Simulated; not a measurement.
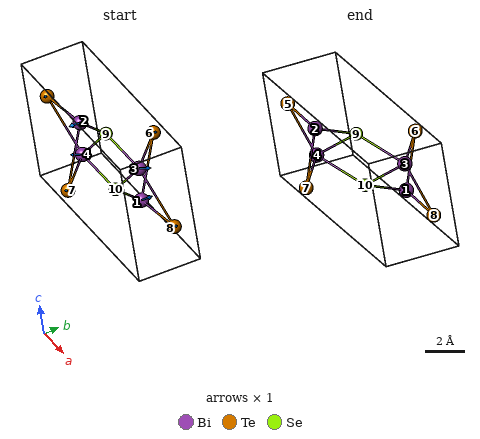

The structure of solid Bi₂Te₂Se (built on the Ba2I2O-72 type type) before (left) and after (right) a relaxation, at one scale. The blue arrows give the displacements (the part carried along by the change of the cell is left out), at their true length.

Style: ball-and-stick. Shown: the cell of the calculation, slightly off an axis.

Method: DFT, PBEsol, plane waves, PAW. (plane-wave cutoff 420 eV; k-point mesh 4 × 4 × 4; occupations fermi dirac; smearing width 0.03 eV; no spin polarisation; cell and atoms relaxed; force threshold 0.01 eV/Å; at most 120 steps)

Summarise the run.

Answer. The energy falls by 737 meV per atom in 11 accepted moves (13 points after the start). Largest force component: 4.1 eV/Å at the start, 0.0028 eV/Å at the end. The pressure goes from 6.31 to 0.01 GPa. At 2 points the geometry stayed and the basis and grid were re-selected for the new cell (energy shift of 0.4 meV per atom at most each time). The largest moves relative to the cell, 0.68 Å, are those of Bi1, Bi2, Bi3 and Bi4. Bi2 goes roughly along [−2 −3 −2]. Largest moves by element: Bi 0.68 Å, Te 0.22 Å. Se stays in place. Cell: a = b 8.497 → 7.956 Å (−6.4 %), c 6.719 → 6.193 Å (−7.8 %), α 113.3° → 112.9°, β 113.3° → 112.9°, γ 107.8° → 97.5°. Volume −8.4 %. Some distances before and after: Bi1–Se10 2.479 → 2.950 Å, Bi1–Te7 3.535 → 3.066 Å, Bi1–Te5 3.661 → 3.251 Å, Bi1–Te6 3.665 → 3.277 Å. Bond angles that change, for instance: Bi1–Se9–Bi3 116.8° → 87.6°, Bi1–Se9–Bi2 94.7° → 116.6°, Se9–Bi4–Se10 85.3° → 63.4°. The space group stays C2/c (No. 15). Cost: 3.6 min on 4 threads of Arm Neoverse V1, on a shared host, peak memory 1.4 GiB.
